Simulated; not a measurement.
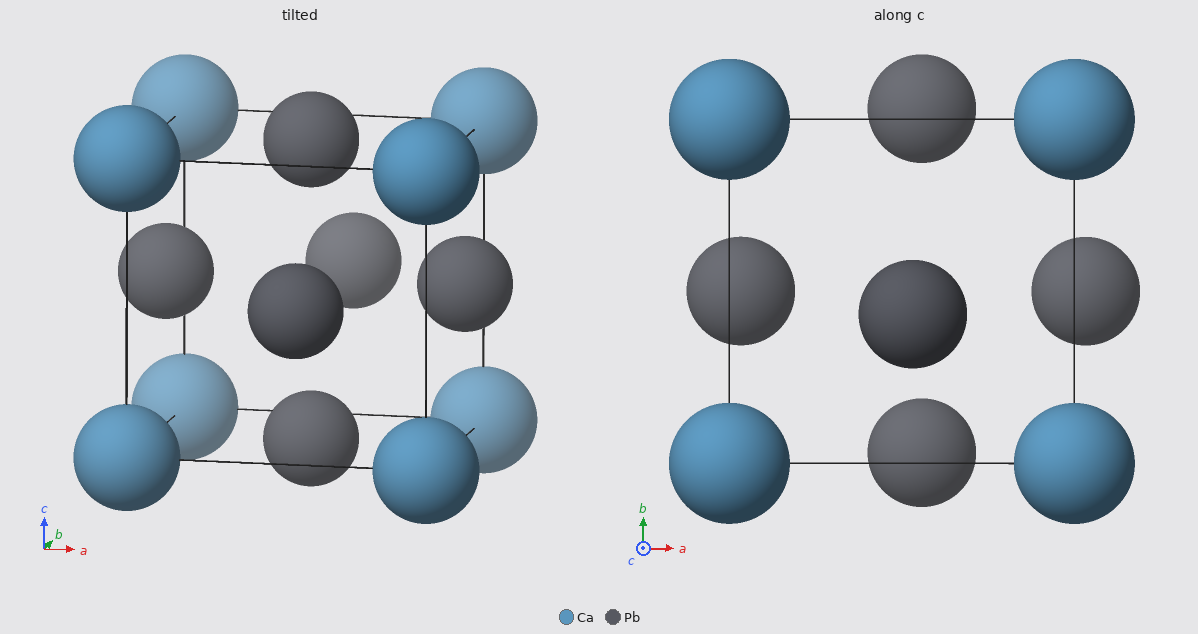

Shown here is a spheres-only view of the crystal, taken slightly off an axis and along the c axis. The parallelepiped is the unit cell.

Describe the crystal.

The stoichiometry is CaPb₃. There is no symmetry operation other than the lattice translations (P1). Atoms per cell: 4 (1 Ca, 3 Pb).

Shown is a known structure type with the cell strained and the atoms shaken on purpose, as it stood before any relaxation. It was run through an electronic-structure code as a DFT input.

At this level of theory the cell isn't at rest (force components up to 0.8 eV/Å), so its distances can differ from those at equilibrium, the more so the softer the solid.

The run behind this (4 atoms in its input) took 20 s of wall time on 2 threads (processor not recorded). The program was a development build.
